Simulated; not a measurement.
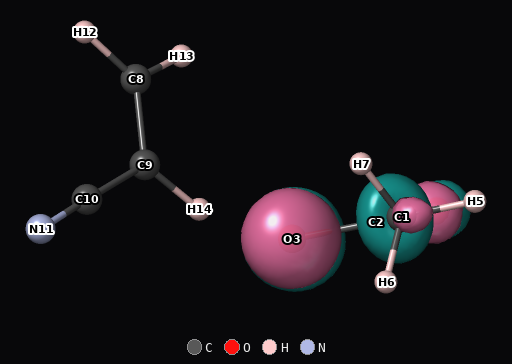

*C2H3O2···C3H3N (SMILES CC(=O)[O-].C=CC#N) (charge −1). The HOMO−1 at ±0.2 Å⁻³ᐟ² (teal and pink are the two phases), seen at an oblique angle.*

Geometry: PBE0-D4/def2-TZVPD.

All numbers below come from RKS PBE0-D4/def2-TZVPPD.

```xyz
14

C     0.0418   -0.5883   -2.1227
C     0.3545    0.9102   -1.9376
O    -0.1565    1.4382   -0.9127
O     1.0654    1.4541   -2.7966
H     0.5231   -0.9887   -3.0166
H    -1.0409   -0.7300   -2.1957
H     0.3788   -1.1500   -1.2454
C     0.8366    0.1900    2.1375
C    -0.3845    0.0919    1.6157
C    -1.4382   -0.5555    2.3172
N    -2.3093   -1.0754    2.8690
H     1.0917   -0.2135    3.1122
H     1.6085    0.6934    1.5666
H    -0.5710    0.5238    0.6091
```

Where does this orbital lie, and at what energy?

Answer. By Hirshfeld shares it lies mainly on O3 (about 60 %), C1 (about 10 %), C2 (about 10 %) and O4 (about 10 %). Its energy is −2.26 eV.

Timing: the PBE0-D4/def2-TZVPPD run behind this (14 atoms in its input) took 3.3 s of wall time on one NVIDIA H100 GPU, with 2 threads of AMD EPYC 7R13. The host and GPU were shared, so the time is rough. The program was a development build.
